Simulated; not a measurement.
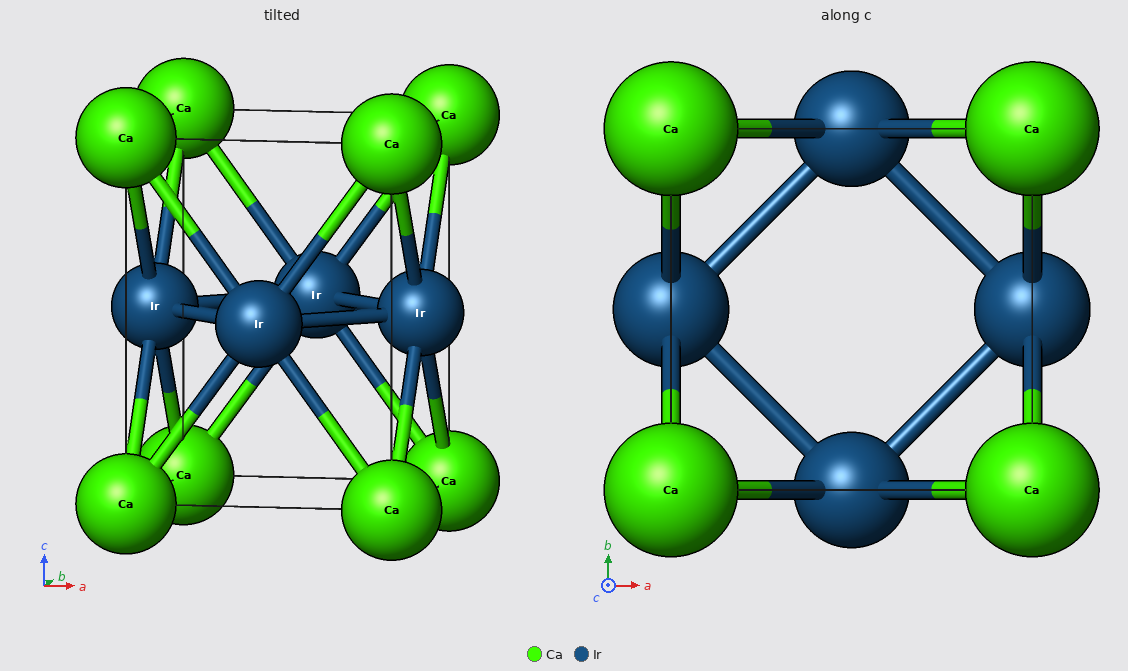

Ball-and-stick representation of a periodic structure, projected slightly off an axis and along the c axis. The outline marks the conventional unit cell. Cell: a = 3.63 Å, b = 3.63 Å, c = 4.92 Å, α = 90.00°, β = 90.00°, γ = 90.00°.

Starting structure: a random cell made by a generator, so it need not be a real form of the compound. Earlier steps of the study may have refined or changed the cell and positions. A calculation with the program used it as input.

Question: Notes on the structure:

Answer: The material is CaIr₂. Space group P4/mmm (No. 123), lattice primitive tetragonal. In the cell are 1 Ca, 2 Ir, which makes 1 formula unit. About every Ca there are eight Ir at about 3.1 Å. The coordination shell of Ir holds four Ca and four Ir in a distorted cubic arrangement (about 3.1 Å to Ca, 2.6 Å to Ir). The bonds build a three-dimensional framework.

Run with DFT PBE, scalar-relativistic, plane waves, PAW and these settings: wavefunction cutoff 420 eV, a 12×12×10 k-point grid, Gaussian smearing of 0.1 eV, no spin polarisation.

Question: Metal or not?

Answer: A metal: bands cross the Fermi level.

Question: Give the Bader charge of each element.

Answer: Ca +1.33 e; Ir -0.67 e.

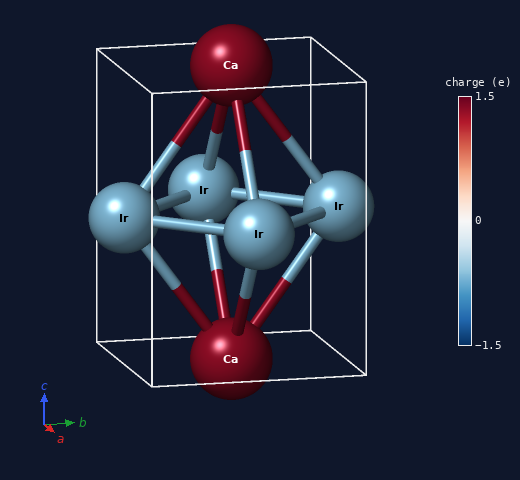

The atoms coloured by those charges. The run's cell of 3 atoms is drawn, so axes and origin can differ from the first picture.

Question: Can this geometry be taken as optimised?

Answer: Yes. All forces vanish to within 0.01 eV/Å. The pressure is 0.0 GPa, close to zero.

Run time: the PBE single point behind this (3 atoms in its input) took 46 s of wall time on one thread of Arm Neoverse V2, with a peak memory of 0.55 GiB. Command: `dft run input.yaml --threads 1 --pin off --max-ram 2560MiB --backend cpu --events-out ev --progress --plain --runs-dir out`. The host was shared with other jobs. The program was a development build.
